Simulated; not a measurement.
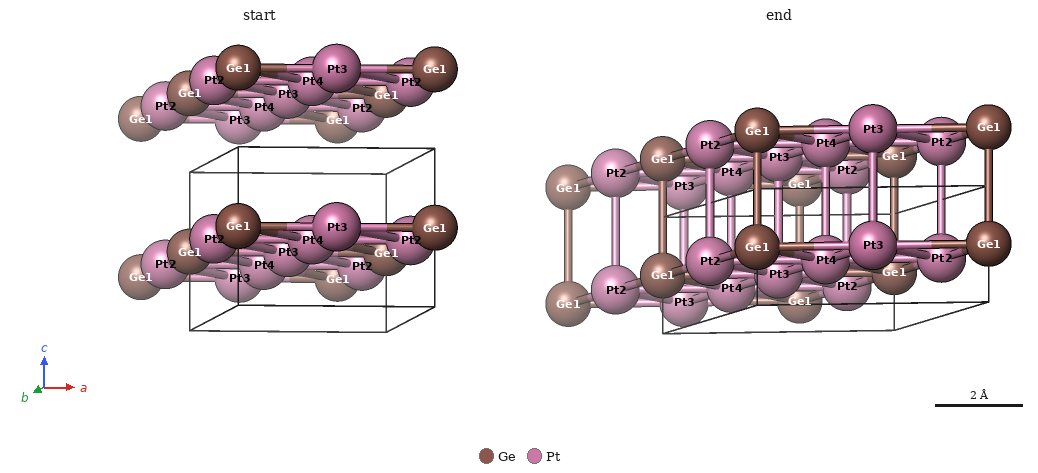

The structure of crystalline GePt₃ (a generated structure, set up in Cmmm) (coarse preliminary run) before (left) and after (right) a relaxation, at one scale.

Style: ball-and-stick. Shown: the cell of the calculation, repeated 1 × 2 × 2 with one cell outlined, from a free direction.

Method: DFT PBE, scalar-relativistic, plane waves, PAW.

Input file:
```yaml
crystal:
  lattice:
    - [2.90744895, -3.50908928, 0.0]
    - [2.90744895, 3.50908928, 0.0]
    - [0.0, 0.0, 3.69792725]
  atoms:
    - { symbol: Ge, position: [0.0, 0.0, 0.5] }
    - { symbol: Pt, position: [0.0, 0.5, 0.5] }
    - { symbol: Pt, position: [0.5, 0.0, 0.5] }
    - { symbol: Pt, position: [0.5, 0.5, 0.5] }
basis:
  ecutwfc: 420
kpoints:
  mp_grid: { grid: [4, 4, 6] }
hamiltonian:
  xc: pbe
scf:
  occupations: { method: gaussian, width: 0.1 }
  lower_state_search: "off"
output:
  forces: true
  stress: true
  eigenvalues: true
relax:
  adjacent_minimum: "off"
  f_tol: 0.04
  max_steps: 70
  cell: { stress_tol: 0.4 }
```

Run as
```bash
dft run input.yaml --threads 1 --pin off --max-ram 2560MiB --backend cpu --events-out ev --progress --plain --runs-dir out
```

**Summarise the run.**

Over 14 accepted moves (17 points after the start) the energy falls by 1466 meV per atom. All forces vanish by symmetry, so only the cell relaxes. Pressure: 55.08 GPa at the start and −0.08 GPa at the end. The line search rejected the trial step at point 10 of the run, counted from 0. At 2 points the geometry stayed and the basis and grid were re-selected for the new cell (energy shift of 50.9 meV per atom at most each time). No atom moves by more than 0.005 Å relative to the cell. The drawn cell changes as follows: a = b 4.557 → 5.384 Å (+18.1 %), c 3.698 → 2.719 Å (−26.5 %), γ 100.7° → 120.0°; the volume changes by −9.6 %. Near-neighbour distances that change, for instance: Pt2–Pt2 3.698 → 2.719 Å, Ge1–Ge1 3.698 → 2.719 Å, Pt2–Pt4 2.279 → 2.692 Å, Ge1–Pt2 2.279 → 2.692 Å. Among the angles between lasting bonds that change: Pt2–Ge1–Pt3 100.7° → 120.0°, Pt2–Ge1–Pt3 79.3° → 60.0°, Pt2–Pt4–Pt3 79.3° → 60.0°. The space group (tolerance 0.01 Å) goes from Cmmm (No. 65) to P6/mmm (No. 191).

The PBE cell relaxation behind this (4 atoms in its input) took 41 s (wall time) on one thread of Intel Xeon 6975P-C (Granite Rapids), with a peak memory of 0.44 GiB. The host was shared, so the time is rough. The program was a development build.
